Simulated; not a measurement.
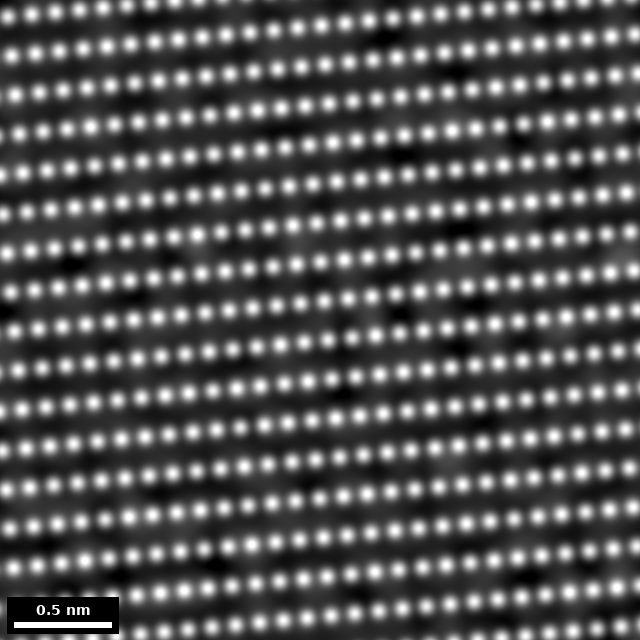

Z-contrast image of Ni (P6_3/mmc, No. 194) along [210]. Simulated incoherent Z contrast: every atom adds Z^1.7 spread by a probe of 0.66 Å full width; channelling and multiple scattering are left out. The probe carries 25 % of its weight in a tail 2.5 times as wide. The display is stretched by a gamma of 0.8; percentages refer to the linear signal. The speckle of an amorphous layer was added. Structure used: the input geometry of a calculation; the starting structure was generated, so it need not be a known form of this composition.

**What can be read from this image?**

The columns repeat on a rectangular net of 1.22 × 2.00 Å (plane group p2mm). All columns are alike (Ni). The shortest distance between visible columns is 1.22 Å in projection. Along the beam the structure repeats every 4.24 Å (by the cell; the image doesn't show it).

The calculation behind this (4 atoms in its input) took 5.7 s of wall time on 2 threads of Arm Neoverse V1. The host was shared with other jobs. The program was a development build.
